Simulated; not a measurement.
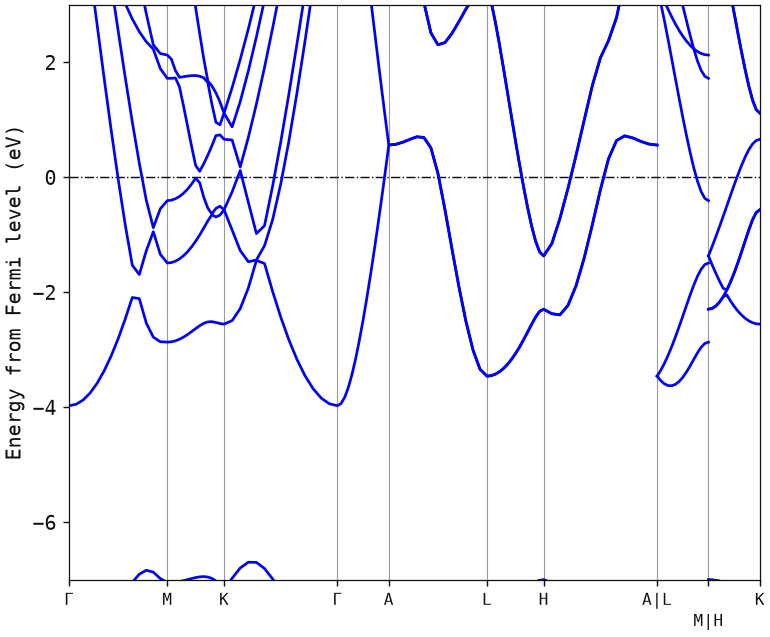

Band structure. Energies are counted from the Fermi level.

Q: Which system does the plot belong to?
A. Ti, space group Fm-3m, 1 atom in the cell, fcc type; HSE06
B. V, space group Im-3m, 1 atom in the cell, bcc type; PBE
C. Pb, space group P6_3/mmc (No. 194), 2 atoms in the cell, hcp type; PBE

A: C. A metal: 4 bands cross the Fermi level along this path. At K the nearest levels lie 0.56 eV below and 0.66 eV above the Fermi level. A hexagonal (primitive) lattice: the path Γ–M–K–Γ–A–L–H–A|L–M|H–K runs through the special points of its Brillouin zone.

Method: DFT PBE, scalar-relativistic, plane waves, PAW, no spin polarisation, 14×14×8 k mesh, 600 eV cutoff, Gaussian smearing of 0.05 eV.

Spin-orbit coupling is left out, which matters for Pb.

Wall times: PBE single point (2 runs), 11 to 23 s each on 2 threads; HSE06 single point, 2.6 min on 4 threads. The processor wasn't recorded. Each time covers all that its run computed. The program was a development build.
